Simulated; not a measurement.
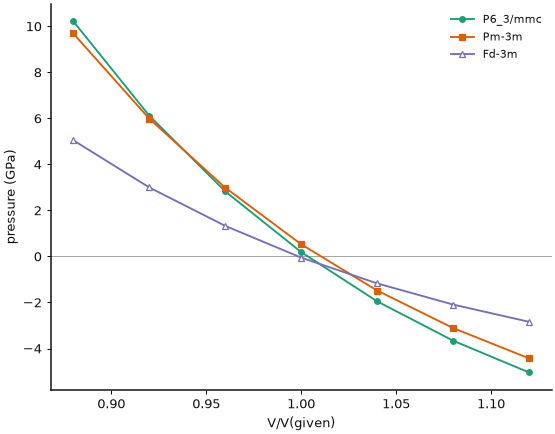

Plotted: pressure against V/V(given), with one curve for each structure, for Sb.

Computed with an electronic-structure code: plane-wave DFT, scalar-relativistic PAW made under PBE with cores redone for the functional, no dispersion; the given relaxed cell is scaled uniformly, energy at zero smearing counts from the unscaled cell, pressure at the given Fermi-Dirac smearing is positive in compression. Level: PBE, no spin polarisation.

- wave cutoff: 420 eV
- smearing width: 0.1 eV

Settings that differ: P6_3/mmc: k mesh 12×12×7; Pm-3m: k mesh 11×11×11; Fd-3m: k mesh 9×9×9; V(given) differs: P6_3/mmc 27.41 Å³/atom, Pm-3m 29.96 Å³/atom, Fd-3m 42.82 Å³/atom.

Tabulate the plotted points.

P6_3/mmc:
```csv
V/V(given),pressure (GPa)
0.88,10.22
0.92,6.12
0.96,2.83
1.00,0.19
1.04,-1.95
1.08,-3.66
1.12,-5.04
```

Pm-3m:
```csv
V/V(given),pressure (GPa)
0.88,9.69
0.92,5.99
0.96,2.99
1.00,0.53
1.04,-1.48
1.08,-3.11
1.12,-4.43
```

Fd-3m:
```csv
V/V(given),pressure (GPa)
0.88,5.05
0.92,3.00
0.96,1.33
1.00,-0.05
1.04,-1.17
1.08,-2.09
1.12,-2.84
```

Run times: 21 timed runs behind this (PBE equation of state) needed 1.4 to 8.2 s of wall time each (median 4.3 s), on one thread of Intel Xeon Platinum 8259CL (Skylake/Cascade Lake). The hosts were shared with other jobs. The program was a development build.
